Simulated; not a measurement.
# Run report: Rh, geometry relaxation

- system: Rh (P6/mmm, 2 atoms in the cell)
- method: DFT PBE, scalar-relativistic, plane waves, PAW, no spin polarisation

The structure was made by a generator, so it may or may not be a known phase.

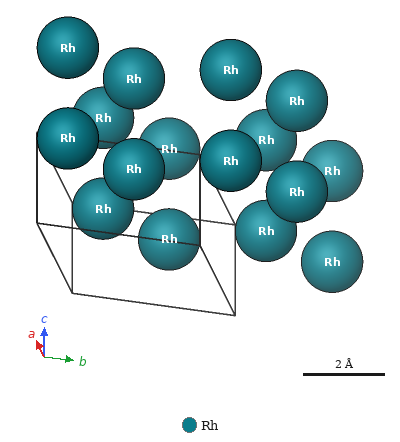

The starting structure (spheres-only view of the cell of the calculation, repeated 2 × 2 × 2, seen at an oblique angle).

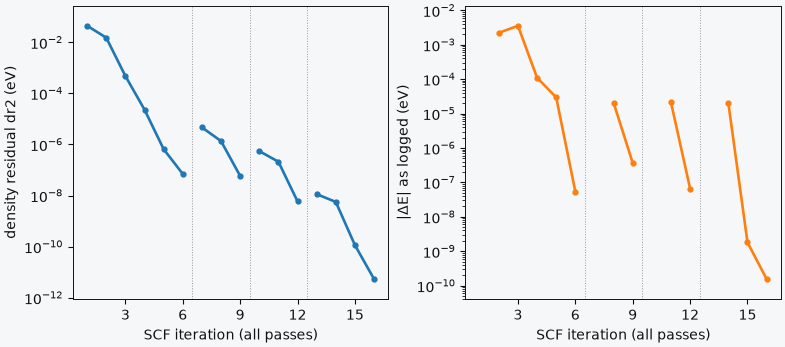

Convergence of the self-consistent field: density residual dr2 and size of the energy change against the SCF iteration. The dotted lines part the SCF passes of the relaxation: geometry steps, rejected trials and re-solves on a re-selected basis. The passes take 6, 3, 3 and 4 iterations.

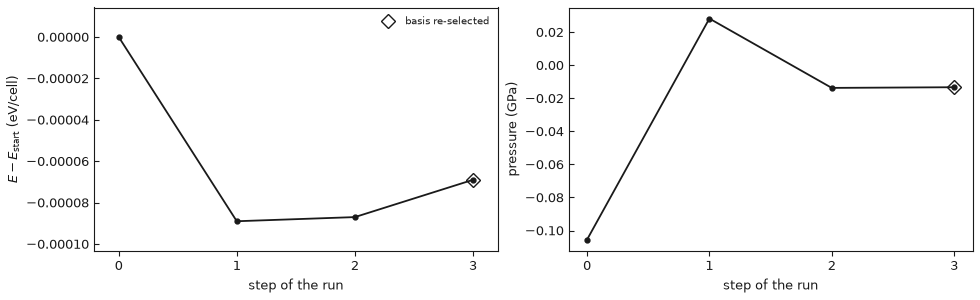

Progress of the relaxation, step by step (the first geometry is step 0 here and step 1 in the log). After 2 geometry steps the energy has fallen by 0.1 meV per cell of the calculation. All forces vanish by symmetry, so only the cell relaxes. The pressure goes from −0.11 to −0.01 GPa. The atoms keep their places relative to the cell (all moves are under 0.005 Å). The volume changes by −0.1 %, with a = b 4.266 → 4.263 Å (−0.1 %), c 2.485 → 2.487 Å (+0.1 %). The space group stays P6/mmm (No. 191). A last SCF at the same geometry on a re-selected plane-wave basis shifts the energy by +0.0 meV per cell of the calculation. (Atoms are counted from 1 in the order of the input.)

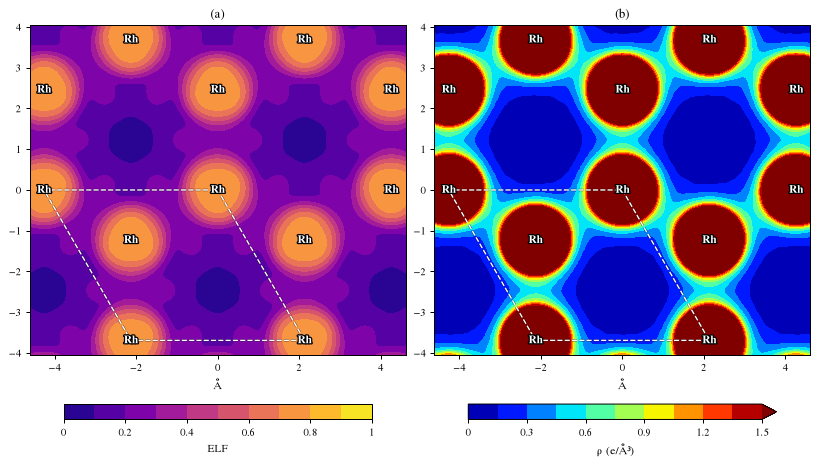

(a) electron localisation function; (b) valence pseudo-density on the (001) plane of the conventional cell. Atoms in the plane: Rh. Rh–Rh (2.46 Å): the density is about 0.57 e/Å³ at the midpoint; the ELF is about 0.30 at the midpoint (no localised pair between them). Away from the nuclei the density in this plane falls to 0.03 e/Å³ at its lowest. The strong features right at Rh lie inside the PAW spheres (semicore, d or f shells) and say nothing about bonding. In a PAW calculation such maps are meaningful between the atoms, not at the nuclei.

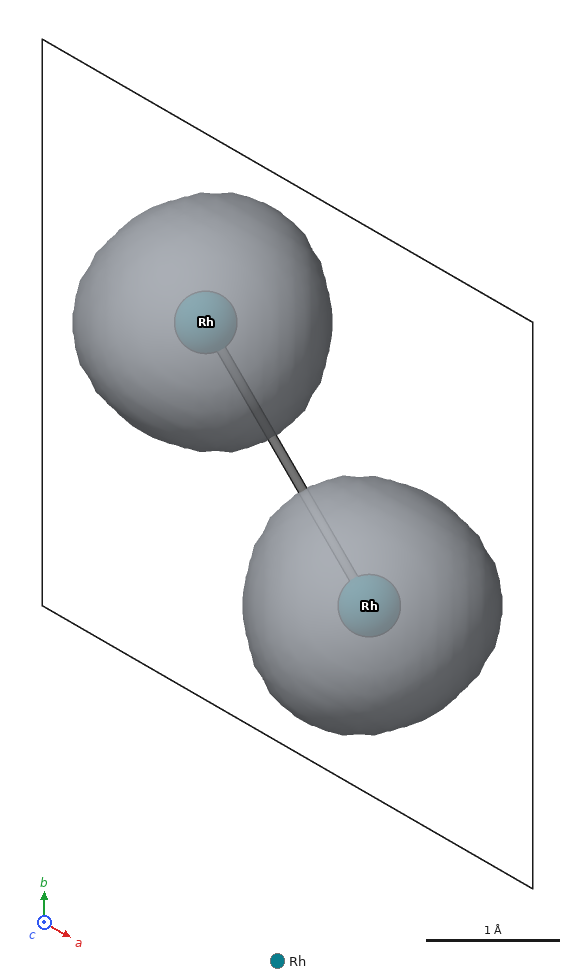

Isosurface of the valence charge density (pseudo) at 0.8 e/Å³ (grey), seen along the c axis. Sticks mark near contacts. The outline is the cell set on symmetry axes. At this value the density breaks into separate islands; it holds about 80 % of the electrons treated as valence (semicore included). It is pinched off along the Rh–Rh (2.46 Å) contacts. On the grid the lowest density along these lines, outside the cores, is 0.57 e/Å³ (Rh–Rh, 2.46 Å).

These pictures come from the run below.

Input file:
```yaml
crystal:
  lattice:
    - [4.2662804299, 0.0, 0.0]
    - [-2.133140215, 3.694707232, 0.0]
    - [0.0, 0.0, 2.4850426171]
  atoms:
    - { symbol: Rh, position: [0.3333333333, 0.6666666667, 0.5] }
    - { symbol: Rh, position: [0.6666666667, 0.3333333333, 0.5] }
basis:
  ecutwfc: 420
kpoints:
  mp_grid: { grid: [18, 18, 22] }
hamiltonian:
  xc: pbe
scf:
  occupations: { method: gaussian, width: 0.1 }
output:
  forces: true
  stress: true
  eigenvalues: true
  write_density: true
  write_potential: true
  elf: true
  volumetric_format: npy
relax:
  adjacent_minimum: "off"
  f_tol: 0.01
  max_steps: 80
  cell: { stress_tol: 0.05 }
```

Command:
```bash
dft run input.yaml --threads 1 --pin off --max-ram 2560MiB --backend cpu --events-out ev --progress --plain --runs-dir out
```

The program's output:
```
Engine: dft, aarch64-unknown-linux-gnu
Pseudopotentials: kind: paw
Pseudopotential: Rh, paw, valence charge 17, recommended cutoff 420 eV (normal), Rh.paw
Functional definition: PBE
  parameter kappa = 0.804
  parameter beta = 0.06672455060314922
  exchange = pbe_x(kappa = kappa, mu = beta*pi^2/3)
  correlation = pbe_c(beta = beta)
Crystal: 2 atoms, lattice volume = 39.171 Å³
Basis set: ecut = 420 eV, 735 PW (Γ), exchange–correlation on 60×60×36 points (8 copies of the dense FFT grid, shifted against one another)
Bands: 21, of which v1, the nominal top of the filled ones, is band 17 counted from 1 (16 counted from 0)
Symmetry: 24 space group operations
Space group: P6/mmm (ITA 191), of the structure as read, at distance tolerance 3.4e-5 Å
k-points: 444 of 7128
Non-local potential: Rh, projectors of the file, l = 0: 3, l = 1: 2, l = 2: 2, l = 3: 1
PAW form: soft (Blöchl's): semilocal exchange-correlation on the pseudo side does not see the compensation charge
PAW one-centre angular grid: Rh, 590 points (default); XC on 64 Gauss nodes
Initial density: superposition of atomic densities (neutral atoms: chi_scale 0, normalization atom), corrected by the library's trained network
Initial wavefunctions: pseudopotential atomic-orbital guess
Functional: x = pbe(κ = 0.804, μ = 0.2195149727645171), c = pbe(β = 0.06672455060314922)
SCF iter   1: F=—  HF=-12803.830167 eV  |F-HF|=—  |Δ(HF+E_count)|=         —  Δρ=1.61e-2  dr2=4.41e-2  ethr=1.77e-3  ⟨swp⟩=5.9  Hψ=39644  notcnv=0
preconditioner: auto → LDOS  [metal: Δε(μ)=0.001 eV  Ē_g=5.795 eV  σ=0.100 eV  W_gap=0.00  n_scr=8 (ndim 8)  ℏωp=25.2 eV  f_vac=0.078  D(μ)=4.21/eV (n_scr^D=56)  β→1.0]
SCF iter   2: F=—  HF=-12803.827947 eV  |F-HF|=—  |Δ(HF+E_count)|=   2.22e-3  Δρ=1.01e-2  dr2=1.51e-2  ethr=1.30e-4  ⟨swp⟩=3.0  Hψ=21209  notcnv=0  defer=25
SCF iter   3: F=—  HF=-12803.824399 eV  |F-HF|=—  |Δ(HF+E_count)|=   3.55e-3  Δρ=1.30e-3  dr2=4.77e-4  ethr=4.44e-5  ⟨swp⟩=3.0  Hψ=18647  notcnv=0  defer=25
SCF iter   4: F=—  HF=-12803.824509 eV  |F-HF|=—  |Δ(HF+E_count)|=   1.10e-4  Δρ=2.03e-4  dr2=2.30e-5  ethr=1.40e-6  ⟨swp⟩=2.1  Hψ=12931  notcnv=0  defer=25
SCF iter   5: F=—  HF=-12803.824538 eV  |F-HF|=—  |Δ(HF+E_count)|=   2.95e-5  Δρ=4.72e-5  dr2=6.53e-7  ethr=6.75e-8  ⟨swp⟩=2.0  Hψ=13265  notcnv=0  defer=25
SCF iter   6: F=-12803.824538 eV  HF=-12803.824538 eV  |F-HF|=2.26e-8  |Δ(HF+E_count)|=   5.42e-8  Δρ=1.58e-5  dr2=6.98e-8  ethr=2.94e-10  ⟨swp⟩=9.9  Hψ=67057  notcnv=0
SCF 1 converged in 6 iterations: F = -12803.824538 eV  dr2 = 6.98e-8
  greatest PAW one-centre occupation: 1.000 electrons in one spin orbital (limit 2), on the Rh atom at site 1 (counted from 0), in its partial waves of l = 0
relax step   1: F+E_penalty+E_count = -12803.82453813 eV  Δ(F+E_penalty+E_count) = +0.000e0 eV  max|allowed force component| = 3.007e-17 eV/Å  Δτ_max = 0.0000 Å  P = -0.106 GPa  Ω = 39.171 Å³  (6 SCF iters, dr2 threshold 1.00e-7 eV, accepted)
Crystal: 2 atoms, lattice volume = 39.127 Å³
Initial density: handed on by an earlier stage of this run
Initial wavefunctions: those handed on with the density
iter 1 solved again at ethr=4.26e-8 eV; its pass at ethr=3.10e-3 eV (dr2=1.45e-5 eV) is discarded
SCF iter   1: F=—  HF=-12803.824607 eV  |F-HF|=—  |Δ(HF+E_count)|=         —  Δρ=2.15e-4  dr2=4.65e-6  ethr=4.26e-8  ⟨swp⟩=3.2  Hψ=50271  notcnv=0
preconditioner: auto → LDOS  [metal: Δε(μ)=0.001 eV  Ē_g=5.792 eV  σ=0.100 eV  W_gap=0.00  n_scr=8 (ndim 8)  ℏωp=25.2 eV  f_vac=0.084  D(μ)=4.17/eV (n_scr^D=56)  β→1.0]
SCF iter   2: F=—  HF=-12803.824627 eV  |F-HF|=—  |Δ(HF+E_count)|=   2.06e-5  Δρ=1.03e-4  dr2=1.35e-6  ethr=1.37e-8  ⟨swp⟩=2.2  Hψ=16200  notcnv=0
SCF iter   3: F=-12803.824627 eV  HF=-12803.824627 eV  |F-HF|=1.30e-8  |Δ(HF+E_count)|=   3.67e-7  Δρ=1.99e-5  dr2=5.84e-8  ethr=4.54e-10  ⟨swp⟩=6.4  Hψ=64131  notcnv=0
SCF 2 converged in 3 iterations: F = -12803.824627 eV  dr2 = 5.84e-8
relax step   2: F+E_penalty+E_count = -12803.82462678 eV  Δ(F+E_penalty+E_count) = -8.866e-5 eV  max|allowed force component| = 2.082e-17 eV/Å  Δτ_max = 0.0000 Å  P = +0.028 GPa  Ω = 39.127 Å³  energy of the carried Pulay correction = +2.127e-5 eV  (3 SCF iters, dr2 threshold 1.55e-7 eV, accepted)
Crystal: 2 atoms, lattice volume = 39.136 Å³
iter 1 solved again at ethr=5.18e-9 eV; its pass at ethr=3.10e-3 eV (dr2=1.76e-6 eV) is discarded
SCF iter   1: F=—  HF=-12803.824604 eV  |F-HF|=—  |Δ(HF+E_count)|=         —  Δρ=8.31e-5  dr2=5.48e-7  ethr=5.18e-9  ⟨swp⟩=2.8  Hψ=48383  notcnv=0
preconditioner: auto → LDOS  [metal: Δε(μ)=0.001 eV  Ē_g=5.789 eV  σ=0.100 eV  W_gap=0.01  n_scr=8 (ndim 8)  ℏωp=25.2 eV  f_vac=0.084  D(μ)=4.17/eV (n_scr^D=56)  β→1.0]
SCF iter   2: F=—  HF=-12803.824625 eV  |F-HF|=—  |Δ(HF+E_count)|=   2.11e-5  Δρ=4.10e-5  dr2=2.10e-7  ethr=1.61e-9  ⟨swp⟩=2.1  Hψ=15991  notcnv=0
SCF iter   3: F=-12803.824625 eV  HF=-12803.824625 eV  |F-HF|=1.82e-9  |Δ(HF+E_count)|=   6.60e-8  Δρ=7.13e-6  dr2=5.88e-9  ethr=7.00e-11  ⟨swp⟩=6.1  Hψ=61666  notcnv=0
SCF 3 converged in 3 iterations: F = -12803.824625 eV  dr2 = 5.88e-9
relax step   3: F+E_penalty+E_count = -12803.82462539 eV  Δ(F+E_penalty+E_count) = +1.393e-6 eV  max|allowed force component| = 3.238e-17 eV/Å  Δτ_max = 0.0000 Å  P = -0.014 GPa  Ω = 39.136 Å³  energy of the carried Pulay correction = +1.658e-5 eV  (3 SCF iters, dr2 threshold 2.38e-8 eV, accepted)
Initial wavefunctions: pseudopotential atomic-orbital guess (no wavefunctions were taken with the density)
iter 1 solved again at ethr=1.29e-7 eV; its pass at ethr=3.10e-3 eV (dr2=4.38e-5 eV) is discarded
SCF iter   1: F=—  HF=-12803.824587 eV  |F-HF|=—  |Δ(HF+E_count)|=         —  Δρ=9.96e-6  dr2=1.13e-8  ethr=1.29e-7  ⟨swp⟩=3.2  Hψ=62937  notcnv=0
eigensolver tolerance schedule: the retry pair's looser diagonalisation over-reported the residual by 3880.43 of it (diagonalisation noise at 0.19 of the residual, at the tolerance the schedule requests for it); recorded, not acted on — ethr = c·dr2/N_el stays at c = 1.0e-1
SCF iter   2: F=—  HF=-12803.824607 eV  |F-HF|=—  |Δ(HF+E_count)|=   2.00e-5  Δρ=6.75e-6  dr2=5.60e-9  ethr=3.32e-11  ⟨swp⟩=3.1  Hψ=19923  notcnv=0
SCF iter   3: F=—  HF=-12803.824607 eV  |F-HF|=—  |Δ(HF+E_count)|=   1.80e-9  Δρ=9.71e-7  dr2=1.14e-10  ethr=1.65e-11  ⟨swp⟩=2.2  Hψ=16658  notcnv=0
SCF iter   4: F=-12803.824607 eV  HF=-12803.824607 eV  |F-HF|=5.46e-12  |Δ(HF+E_count)|=  1.55e-10  Δρ=1.51e-7  dr2=5.35e-12  ethr=1.00e-12  ⟨swp⟩=6.8  Hψ=48243  notcnv=0
SCF 4 converged in 4 iterations: F = -12803.824607 eV  dr2 = 5.35e-12
relax step   4: F+E_penalty+E_count = -12803.82460746 eV  Δ(F+E_penalty+E_count) = +1.793e-5 eV  max|allowed force component| = 3.469e-17 eV/Å  Δτ_max = 0.0000 Å  P = -0.013 GPa  Ω = 39.136 Å³  stress off target by 2.59e-2 GPa  SCF on the basis re-selected at this cell (its energy is not comparable with the rows above)  (4 SCF iters)
basis re-selected at this cell: Δ(F+E_penalty+E_count) = +1.793e-5 eV, ΔP = +0.000 GPa vs the last step (what re-selecting the basis moved, of the pressure what is left beyond the Pulay correction that the steps carried, after the strain that the cell walked since its last selection, with what the two solves' SCF thresholds leave and, on support functions, any second-order correction that the steps lacked; it is no measure of the basis error at this ecutwfc). This SCF's stress stands 2.59e-2 GPa from its target on what of the cell is left free (relax.cell.stress_tol is 5.00e-2 GPa) and its largest allowed force component is 3.47e-17 eV/Å (relax.f_tol is 1.00e-2 eV/Å): within both
SCF converged after 4 iterations
Free energy (F): -12803.824607 eV
Harris-Foulkes:  -12803.824607 eV  (|F-HF|=5.46e-12)
Internal energy: -12803.803738 eV  (E = F + TS)
E sigma→0 (E₀):  -12803.814173 eV
Entropy (-TS):   -0.020870 eV (-10.435 meV/atom)
Fermi energy:    14.295570 eV
--- Per-component energies (eV) ---
  E_band       = -434.447291
  E_kinetic    = 1144.921445
  E_local      = -4605.960669  (includes V_loc(G=0)·N_el)
  E_nonlocal   = 714.338211
  E_hartree    = 1705.332565
  E_xc         = -440.889861
  E_vxc        = -553.091746  (∫ρ·V_xc dr)
  E_paw        = -7175.783339  (= ΣΔE_a)
  E_vpaw       = -545.321457  (= ΣTr[D̂ρ^β])
  E_aug_tail   = 0.001795  (compensation charges beyond the density's cutoff)
  E_ewald      = -4145.763883
  E_smearing   = -0.020870  (= −TS)
  E_closure    = -0.000000  (closes the sum)
  Σ components = -12803.824607   (vs F -12803.824607, Δ=0.00e0)
--- Forces (eV/Å), atoms counted from 1 ---
  atom   1  Rh    -0.00000000    -0.00000000     0.00000000
  atom   2  Rh     0.00000000     0.00000000     0.00000000
  max |Σ_I F_I| component: 4.63e-18 eV/Å
--- Stress (GPa, compression-positive) ---
       -0.007031       0.000000       0.000000
        0.000000      -0.007031       0.000000
        0.000000       0.000000      -0.025890
  P = ⅓ Tr σ = -0.0133 GPa (-0.133 kbar)
--- Band table (eV; the first three rows and the last of 444) ---
  k-point 0: bands = ["-64.3484", "-64.1811", "-32.4654", "-32.4654", "-31.8575", "-31.8575", "-31.8035", "-31.6831", "8.2996", "9.2501", "10.2752", "11.4184", "11.4184", "11.6279", "11.6279", "13.3882", "13.3882", "14.8681", "14.8681", "21.0015", "21.0015"]
  k-point 1: bands = ["-64.3464", "-64.1792", "-32.4634", "-32.4634", "-31.8560", "-31.8560", "-31.8211", "-31.6996", "8.3853", "9.2904", "10.3728", "11.4161", "11.4161", "11.6409", "11.6409", "13.2897", "13.2897", "14.8074", "14.8074", "21.1470", "21.1470"]
  k-point 2: bands = ["-64.3405", "-64.1736", "-32.4578", "-32.4578", "-31.8722", "-31.8515", "-31.8515", "-31.7476", "8.6305", "9.4186", "10.6618", "11.4038", "11.4038", "11.6789", "11.6789", "13.0273", "13.0273", "14.6346", "14.6346", "21.5553", "21.5553"]
  k-point 443: bands = ["-64.1677", "-64.1677", "-32.5522", "-32.5522", "-32.4357", "-32.0761", "-32.0761", "-31.7095", "8.9321", "10.3212", "10.4346", "10.4346", "11.5554", "11.5554", "12.9119", "15.0634", "15.0634", "15.5768", "20.2650", "20.3119", "20.3119"]
--- Relaxed structure (3 steps of the walk, 3 accepted, 1 SCFs on fresh bases) ---
  F+E_penalty+E_count = -12803.82460746 eV   max|allowed force component| = 3.469e-17 eV/Å   (the final SCF, on the basis selected at the relaxed cell)
  cell:  # Å, volume = 39.1356 Å³
    - [4.26255981388855, 2.884230954853826e-11, -1.4842236118695246e-32]
    - [-2.131279906969253, 3.691485083963732, -1.899636118679687e-21]
    - [0.0, -1.2776862726925543e-21, 2.4871407683645312]
  atoms:
    - { symbol: Rh, position: [0.33333333333333337, 0.6666666666666666, 0.5] }
    - { symbol: Rh, position: [0.6666666666666667, 0.3333333333333333, 0.5] }
```

Trajectory as extended XYZ (Å, eV, eV/Å), 4 frames, from step=1 to step=4:
```
2
Lattice="4.2663 0.0000 0.0000 -2.1331 3.6947 0.0000 0.0000 0.0000 2.4850" Properties=species:S:1:pos:R:3:forces:R:3 step=1 energy=-12803.82454 pressure_GPa=-0.11
Rh    0.0000    2.4631    1.2425    0.0000   0.0000   0.0000
Rh    2.1331    1.2316    1.2425    0.0000   0.0000   0.0000
2
Lattice="4.2628 0.0000 0.0000 -2.1314 3.6917 0.0000 0.0000 0.0000 2.4863" Properties=species:S:1:pos:R:3:forces:R:3 step=2 energy=-12803.82463 pressure_GPa=0.03
Rh    0.0000    2.4611    1.2431    0.0000   0.0000   0.0000
Rh    2.1314    1.2306    1.2431    0.0000   0.0000   0.0000
2
Lattice="4.2626 0.0000 0.0000 -2.1313 3.6915 0.0000 0.0000 0.0000 2.4871" Properties=species:S:1:pos:R:3:forces:R:3 step=3 energy=-12803.82462 pressure_GPa=-0.01
Rh    0.0000    2.4610    1.2436    0.0000   0.0000   0.0000
Rh    2.1313    1.2305    1.2436    0.0000   0.0000   0.0000
2
Lattice="4.2626 0.0000 0.0000 -2.1313 3.6915 0.0000 0.0000 0.0000 2.4871" Properties=species:S:1:pos:R:3:forces:R:3 step=4 energy=-12803.82461 pressure_GPa=-0.01
Rh    0.0000    2.4610    1.2436    0.0000   0.0000   0.0000
Rh    2.1313    1.2305    1.2436    0.0000   0.0000   0.0000
```

Key numbers:

| quantity | value |
| --- | --- |
| outcome | converged |
| space group (tolerance 0.01 Å) | P6/mmm (191) |
| electrons treated | 34 |
| free energy | −12803.8246 eV |
| Fermi energy | 14.296 eV |
| gap on the k-point mesh | none (metallic) |
| pressure | −0.01 GPa |
| final volume | 39.14 Å³ |
| largest force (length of the vector) at the end | under 0.001 eV/Å |
| final cell | a = 4.263 Å, b = 4.263 Å, c = 2.487 Å, α = 90.00°, β = 90.00°, γ = 120.00° |
| hardware | 1 thread of Arm Neoverse V2, 24 GiB of memory available, shared host |
| wall time | 67 s |
| peak memory | 0.56 GiB |
